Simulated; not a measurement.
Input file:

```
crystal:
  lattice:
    - [-0.0814961096, 2.7399388132, 2.7399388132]
    - [2.7399388132, -0.0814961096, 2.7399388132]
    - [2.7399388132, 2.7399388132, -0.0814961096]
  atoms:
    - { symbol: Al, position: [-0.0020147493, -0.0020147493, -0.0020147493] }
    - { symbol: P, position: [0.2520147493, 0.2520147493, 0.2520147493] }
kpoints:
  mp_grid: { grid: [8, 8, 8] }
  band_path:
    path:
      - [0.0, 0.0, 0.0]
      - [-0.5, -0.5, 0.0]
      - [-0.375, -0.375, 0.25]
      - [-0.375, 0.0, 0.375]
      - [0.0, 0.0, 0.5]
      - [-0.5, -0.25, 0.25]
      - [0.0, 0.5, 0.5]
    npoints: 1
hamiltonian:
  xc: pbe
scf:
  occupations: { method: fermi_dirac, width: 0.02 }
  n_extra_bands: 4
output:
  forces: true
  stress: true
  eigenvalues: true
  write_density: true
  write_potential: true
  elf: true
  volumetric_format: npy
```

Launched as:

```sh
dft run input.yaml --threads 2 --pin off --max-ram 29491MiB --backend cpu --events-out ev --progress --plain --runs-dir out
```

Below, planes, directions and counts refer to the conventional cell (a = 3.99 Å, b = 3.99 Å, c = 9.35 Å, α = 90.00°, β = 90.00°, γ = 120.00°).

Space group R3m; started from the zincblende prototype, which need not be the ambient phase; changed on purpose from its base cell (epitaxial 111 strain +3.0%); computed pressure about −2 GPa in this cell.

All numbers below come from DFT, PBE, plane waves, PAW.

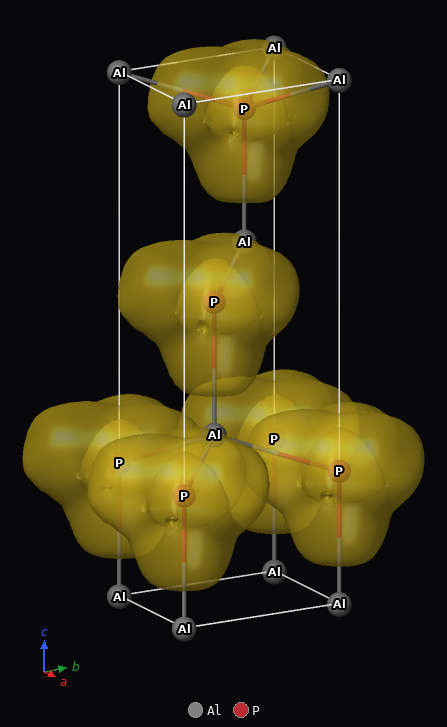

AlP. Isosurface of the ELF at 0.7 (yellow), seen slightly off an axis. Core shells and regions of very low density are left out. Sticks mark near contacts.

**Where are the electrons localised?**

The surface consists of three regions on P in which the atom's valence shell and bonds are merged, counted in one cell of 6 atoms. Any copies at cell faces, edges or corners count once. Profiles from the grid: Al–P (2.38 Å): the ELF peaks at about 0.95 between the atoms (a covalent bond). Al–P (2.42 Å): the ELF peaks at about 0.95 between the atoms: a shared electron pair.

**Metal or insulator at this level of theory?**

It is gapped, with a Kohn–Sham gap of 1.4 eV at the computed k-points, an upper bound to the gap of this method.

Time and hardware: the PBE single point behind this (2 atoms in its input) needed 1.3 s (wall time) on 2 threads of AMD EPYC 7R13 (Zen 3), with a peak memory of 0.46 GiB. The host was shared, so the time is rough. The program was a development build.
